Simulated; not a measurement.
**Geometry relaxation, with input and output: TiO2 (part 1 of 3)**

TiO2 (P-4m2, 6 atoms in the cell), computed with DFT PBE, scalar-relativistic, plane waves, PAW, spin-polarised.

The structure was made by a generator; it need not be a known phase. It belongs to a series of runs on one base structure; here: random cell with space group P-4m2 (No. 115). Figures and captions count atoms from 1; the log counts them from 0 in places.

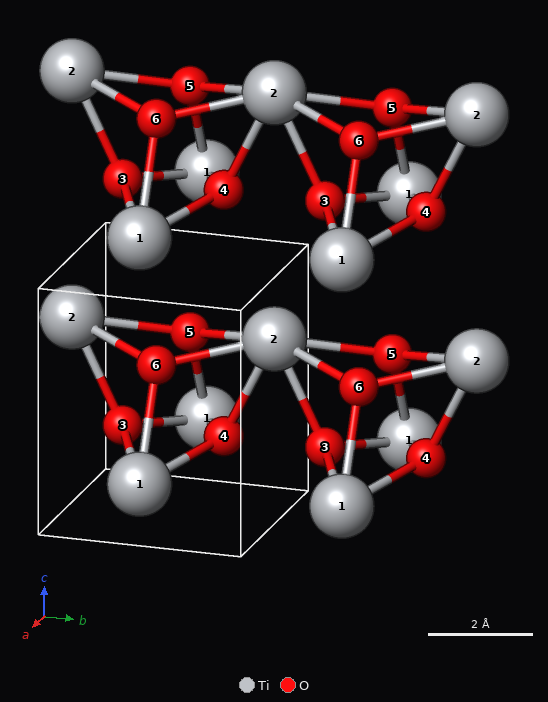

*The input geometry (ball-and-stick view of the cell of the calculation, repeated 1 × 2 × 2, seen at an oblique angle; atoms are numbered from 1 in the order of the input).*

### Input file
```yaml
crystal:
  lattice:
    - [4.1298114012, 0.0, 0.0]
    - [0.0, 4.1298114012, 0.0]
    - [0.0, 0.0, 5.045217037]
  atoms:
    - { symbol: Ti, position: [0.0, 0.5, 0.25], spin: 1.0 }
    - { symbol: Ti, position: [0.5, 0.0, 0.75], spin: 1.0 }
    - { symbol: O, position: [0.5, 0.25, 0.3333333333] }
    - { symbol: O, position: [0.5, 0.75, 0.3333333333] }
    - { symbol: O, position: [0.25, 0.5, 0.6666666667] }
    - { symbol: O, position: [0.75, 0.5, 0.6666666667] }
basis:
  ecutwfc: 420
kpoints:
  mp_grid: { grid: [4, 4, 4] }
hamiltonian:
  xc: pbe
scf:
  occupations: { method: gaussian, width: 0.1 }
  lower_state_search: "off"
output:
  forces: true
  stress: true
  eigenvalues: true
  populations: true
magnetization:
  spin_polarized: true
relax:
  adjacent_minimum: "off"
  f_tol: 0.04
  max_steps: 70
  cell: { stress_tol: 0.4 }
```

Run on 1 thread of Intel Xeon (Granite Rapids), 176 GiB of memory available, shared host.

Run as:
```bash
dft run input.yaml --threads 1 --pin off --max-ram 2560MiB --backend cpu --events-out ev --progress --plain --runs-dir out
```

### Log
```
Engine: dft, x86_64-unknown-linux-gnu
Pseudopotentials: kind: paw
Pseudopotential: Ti, paw, valence charge 12, recommended cutoff 420 eV (normal), Ti.paw
Pseudopotential: O, paw, valence charge 6, recommended cutoff 420 eV (normal), O.paw
Functional definition: PBE
  parameter kappa = 0.804
  parameter beta = 0.06672455060314922
  exchange = pbe_x(kappa = kappa, mu = beta*pi^2/3)
  correlation = pbe_c(beta = beta)
Crystal: 6 atoms, lattice volume = 86.048 Å³
Basis set: ecut = 420 eV, 1657 PW (Γ), exchange–correlation on 60×60×72 points (8 copies of the dense FFT grid, shifted against one another)
Bands: 31, of which v1, the nominal top of the filled ones, is band 24 counted from 1 (23 counted from 0)
Symmetry: 8 space group operations
Space group: P-4m2 (ITA 115), of the structure as read, at distance tolerance 4.4e-5 Å
Magnetic group: BNS 115.283 (UNI 943), of the structure as read, at distance tolerance 4.4e-5 Å
k-points: 18 of 64 (time reversal used)
Non-local potential: Ti, projectors of the file, l = 0: 3, l = 1: 2, l = 2: 3, l = 3: 1
Non-local potential: O, projectors of the file, l = 0: 2, l = 1: 2, l = 2: 1
PAW form: soft (Blöchl's): semilocal exchange-correlation on the pseudo side does not see the compensation charge
PAW one-centre angular grid: Ti, 590 points (default); XC on 64 Gauss nodes
PAW one-centre angular grid: O, 110 points (default); XC on 64 Gauss nodes
Initial density: superposition of atomic densities (chi_scale 0.1, normalization cell, long waves kept (reshape's long-wave potential 0.09 eV rms))
Starting moments: Σ|m| = 2 μB on 2 of 6 sites
Initial wavefunctions: pseudopotential atomic-orbital guess
Functional: x = pbe(κ = 0.804, μ = 0.2195149727645171), c = pbe(β = 0.06672455060314922)
SCF iter   1: F=—  HF=-7268.554326 eV  |F-HF|=—  |Δ(HF+E_count)|=         —  Δρ=1.90e-1 (↑1.90e-1 ↓1.27e-1)  dr2=1.21e2  dr2_m=1.32e0  M=3.659 μB ∫|m|=4.145 μB  β_m=1.00  ethr=3.10e-3  ⟨swp⟩=4.4  Hψ=3830  notcnv=0
preconditioner: auto → Kerker (q_TF=auto, 2.475 Å⁻¹)  [metal: Δε(μ)=0.015 eV  Ē_g=6.426 eV  σ=0.100 eV  W_gap=0.08  n_scr=18 (ndim 8)  ℏωp=22.6 eV  f_vac=0.000  D(μ)=10.11/eV (n_scr^D=138)]
spin=Collinear: Kerker preconditioning applied to the charge; magnetization (m = ρ↑ − ρ↓) channel mixes plain (no charge-response kernel on spin).
SCF iter   2: F=—  HF=-7267.610891 eV  |F-HF|=—  |Δ(HF+E_count)|=   9.43e-1  Δρ=1.55e-1 (↑1.55e-1 ↓9.09e-2)  dr2=5.47e1  dr2_m=2.85e0  M=0.460 μB ∫|m|=0.858 μB  β_m=0.30  ethr=3.10e-3  ⟨swp⟩=3.5  Hψ=2767  notcnv=0  defer=35
SCF iter   3: F=—  HF=-7262.410176 eV  |F-HF|=—  |Δ(HF+E_count)|=    5.20e0  Δρ=5.37e-2 (↑5.37e-2 ↓2.79e-2)  dr2=5.47e0  dr2_m=4.03e-1  M=1.498 μB ∫|m|=1.964 μB  β_m=0.30  ethr=3.10e-3  ⟨swp⟩=3.3  Hψ=2546  notcnv=0  defer=61
SCF iter   4: F=—  HF=-7262.310387 eV  |F-HF|=—  |Δ(HF+E_count)|=   9.98e-2  Δρ=2.71e-2 (↑2.71e-2 ↓2.45e-2)  dr2=1.55e0  dr2_m=5.75e-2  M=2.554 μB ∫|m|=2.847 μB  β_m=1.00  ethr=3.10e-3  ⟨swp⟩=3.3  Hψ=2348  notcnv=0  defer=42
SCF iter   5: F=—  HF=-7263.157536 eV  |F-HF|=—  |Δ(HF+E_count)|=   8.47e-1  Δρ=7.78e-2 (↑7.78e-2 ↓5.32e-2)  dr2=1.42e1  dr2_m=6.74e-1  M=1.043 μB ∫|m|=1.540 μB  β_m=0.30  ethr=3.10e-3  ⟨swp⟩=3.1  Hψ=2765  notcnv=0  defer=39
SCF iter   6: F=—  HF=-7262.267355 eV  |F-HF|=—  |Δ(HF+E_count)|=   8.90e-1  Δρ=8.38e-3 (↑8.38e-3 ↓5.41e-3)  dr2=6.63e-2  dr2_m=2.13e-2  M=2.434 μB ∫|m|=2.673 μB  β_m=1.00  ethr=3.10e-3  ⟨swp⟩=2.3  Hψ=1766  notcnv=0  defer=59
SCF iter   7: F=—  HF=-7262.301453 eV  |F-HF|=—  |Δ(HF+E_count)|=   3.41e-2  Δρ=8.52e-3 (↑8.52e-3 ↓5.22e-3)  dr2=1.74e-1  dr2_m=4.01e-3  M=2.392 μB ∫|m|=2.610 μB  β_m=0.30  ethr=1.38e-4  ⟨swp⟩=2.8  Hψ=1950  notcnv=0  defer=52
SCF iter   8: F=—  HF=-7262.312645 eV  |F-HF|=—  |Δ(HF+E_count)|=   1.12e-2  Δρ=3.86e-3 (↑3.86e-3 ↓3.20e-3)  dr2=5.83e-3  dr2_m=8.03e-3  M=2.633 μB ∫|m|=2.815 μB  β_m=1.00  ethr=1.38e-4  ⟨swp⟩=2.0  Hψ=1529  notcnv=0  defer=47
SCF iter   9: F=—  HF=-7262.326470 eV  |F-HF|=—  |Δ(HF+E_count)|=   1.38e-2  Δρ=4.39e-3 (↑4.39e-3 ↓3.82e-3)  dr2=3.75e-2  dr2_m=5.50e-3  M=2.794 μB ∫|m|=2.955 μB  β_m=1.00  ethr=1.21e-5  ⟨swp⟩=2.5  Hψ=1888  notcnv=0  defer=44
SCF iter  10: F=—  HF=-7262.333543 eV  |F-HF|=—  |Δ(HF+E_count)|=   7.07e-3  Δρ=4.48e-3 (↑4.48e-3 ↓1.38e-3)  dr2=1.21e-2  dr2_m=4.68e-3  M=2.783 μB ∫|m|=2.926 μB  β_m=0.30  ethr=1.21e-5  ⟨swp⟩=2.2  Hψ=2137  notcnv=0  defer=40
SCF iter  11: F=—  HF=-7262.339829 eV  |F-HF|=—  |Δ(HF+E_count)|=   6.29e-3  Δρ=2.49e-3 (↑1.54e-3 ↓2.49e-3)  dr2=5.38e-3  dr2_m=2.17e-3  M=2.865 μB ∫|m|=3.002 μB  β_m=1.00  ethr=1.21e-5  ⟨swp⟩=2.2  Hψ=1910  notcnv=0  defer=38
SCF iter  12: F=—  HF=-7262.344156 eV  |F-HF|=—  |Δ(HF+E_count)|=   4.33e-3  Δρ=1.60e-3 (↑9.01e-4 ↓1.60e-3)  dr2=5.01e-4  dr2_m=1.19e-3  M=2.905 μB ∫|m|=3.030 μB  β_m=0.30  ethr=1.12e-5  ⟨swp⟩=2.2  Hψ=1445  notcnv=0  defer=38
SCF iter  13: F=—  HF=-7262.347557 eV  |F-HF|=—  |Δ(HF+E_count)|=   3.40e-3  Δρ=1.42e-3 (↑1.31e-3 ↓1.42e-3)  dr2=6.72e-5  dr2_m=1.44e-3  M=2.919 μB ∫|m|=3.039 μB  β_m=0.30  ethr=1.04e-6  ⟨swp⟩=1.9  Hψ=1417  notcnv=0  defer=38
Mixer restart at iter 13: flushing history
spin-set hold released at iteration 13 (site moments contracting): the magnetisation degrees of freedom join the quasi-Newton model from the next iteration; the mixer history was flushed
SCF iter  14: F=—  HF=-7262.349568 eV  |F-HF|=—  |Δ(HF+E_count)|=   2.01e-3  Δρ=1.57e-3 (↑1.57e-3 ↓1.24e-3)  dr2=2.10e-4  dr2_m=1.53e-3  M=2.931 μB ∫|m|=3.045 μB  β_m=0.65  ethr=1.40e-7  ⟨swp⟩=2.0  Hψ=1807  notcnv=0  defer=38
SCF iter  15: F=—  HF=-7262.352412 eV  |F-HF|=—  |Δ(HF+E_count)|=   2.84e-3  Δρ=1.22e-3 (↑9.01e-4 ↓1.22e-3)  dr2=1.86e-3  dr2_m=5.22e-4  M=2.959 μB ∫|m|=3.068 μB  β_m=0.80  ethr=1.40e-7  ⟨swp⟩=2.6  Hψ=2105  notcnv=0  defer=38
SCF iter  16: F=—  HF=-7262.353484 eV  |F-HF|=—  |Δ(HF+E_count)|=   1.07e-3  Δρ=1.99e-3 (↑1.99e-3 ↓2.53e-4)  dr2=5.62e-3  dr2_m=6.37e-4  M=2.971 μB ∫|m|=3.064 μB  β_m=0.87  ethr=1.40e-7  ⟨swp⟩=2.6  Hψ=2185  notcnv=0  defer=40  recentre
SCF iter  17: F=—  HF=-7262.353084 eV  |F-HF|=—  |Δ(HF+E_count)|=   4.00e-4  Δρ=4.15e-4 (↑4.15e-4 ↓3.73e-4)  dr2=3.62e-5  dr2_m=1.10e-4  M=2.968 μB ∫|m|=3.065 μB  β_m=0.83  ethr=1.40e-7  ⟨swp⟩=2.1  Hψ=1991  notcnv=0  defer=40
SCF iter  18: F=—  HF=-7262.353196 eV  |F-HF|=—  |Δ(HF+E_count)|=   1.12e-4  Δρ=1.04e-4 (↑9.16e-5 ↓1.04e-4)  dr2=1.44e-5  dr2_m=4.13e-6  M=2.972 μB ∫|m|=3.065 μB  β_m=0.91  ethr=7.55e-8  ⟨swp⟩=2.0  Hψ=1941  notcnv=0  defer=40
SCF iter  19: F=—  HF=-7262.353180 eV  |F-HF|=—  |Δ(HF+E_count)|=   1.59e-5  Δρ=4.05e-5 (↑4.05e-5 ↓1.42e-5)  dr2=2.49e-6  dr2_m=2.49e-7  M=2.973 μB ∫|m|=3.065 μB  β_m=0.96  ethr=3.00e-8  ⟨swp⟩=2.0  Hψ=1699  notcnv=0  defer=40
SCF iter  20: F=—  HF=-7262.353180 eV  |F-HF|=—  |Δ(HF+E_count)|=   1.87e-7  Δρ=7.40e-6 (↑6.41e-6 ↓7.40e-6)  dr2=1.70e-7  dr2_m=1.04e-8  M=2.972 μB ∫|m|=3.064 μB  β_m=0.96  ethr=5.20e-9  ⟨swp⟩=2.0  Hψ=1770  notcnv=0  defer=40
iter 21 did not close the SCF: its close was put off for a magnetic moment that had not settled (scf_convergence_deferred on its scf_iter line)
SCF iter  21: F=-7262.353180 eV  HF=-7262.353180 eV  |F-HF|=5.60e-9  |Δ(HF+E_count)|=   3.38e-8  Δρ=4.14e-6 (↑4.14e-6 ↓2.32e-6)  dr2=3.51e-8  dr2_m=5.27e-9  M=2.973 μB ∫|m|=3.064 μB  β_m=0.98  ethr=2.08e-10  ⟨swp⟩=6.8  Hψ=4211  notcnv=0
iter 22 did not close the SCF: its close was put off until two iterations running show no level that it waits for move by more than its bar (scf_convergence_deferred on its scf_iter line)
SCF iter  22: F=-7262.353180 eV  HF=-7262.353180 eV  |F-HF|=1.03e-9  |Δ(HF+E_count)|=   1.04e-8  Δρ=1.37e-6 (↑1.37e-6 ↓5.69e-7)  dr2=3.76e-9  dr2_m=3.02e-10  M=2.973 μB ∫|m|=3.065 μB  β_m=0.99  ethr=7.32e-11  ⟨swp⟩=2.0  Hψ=3182  notcnv=0
SCF iter  23: F=-7262.353180 eV  HF=-7262.353180 eV  |F-HF|=5.86e-10  |Δ(HF+E_count)|=  5.97e-10  Δρ=1.06e-6 (↑1.06e-6 ↓2.64e-7)  dr2=1.28e-9  dr2_m=2.24e-10  M=2.973 μB ∫|m|=3.065 μB  ethr=7.83e-12  ⟨swp⟩=1.0  Hψ=2804  notcnv=0
SCF 1 converged in 23 iterations: F = -7262.353180 eV  dr2 = 1.28e-9
  greatest PAW one-centre occupation: 0.999 electrons in one spin orbital (limit 2), on the Ti atom at site 1 (counted from 0), in its partial waves of l = 0
relax step   1: F+E_penalty+E_count = -7262.35318009 eV  Δ(F+E_penalty+E_count) = +0.000e0 eV  max|allowed force component| = 3.283e0 eV/Å  Δτ_max = 0.0000 Å  P = -19.560 GPa  Ω = 86.048 Å³  (23 SCF iters, dr2 threshold 1.00e-7 eV, accepted)
Crystal: 6 atoms, lattice volume = 77.249 Å³
Basis set: ecut = 420 eV, 1505 PW (Γ), exchange–correlation on 60×60×72 points (8 copies of the dense FFT grid, shifted against one another)
Initial density: handed on by an earlier stage of this run
Starting moments: Σ|m| = 2 μB on 2 of 6 sites; this step starts from the density that it was given
Initial wavefunctions: those handed on with the density
iter 1 solved again at ethr=2.41e-3 eV; its pass at ethr=3.10e-3 eV (dr2=1.16e0 eV) is discarded
```

Cost: the PBE cell relaxation behind this (6 atoms in its input) took 92 s of wall time on one thread of Intel Xeon 6975P-C (Granite Rapids). The machine was shared, and the program was a development build.
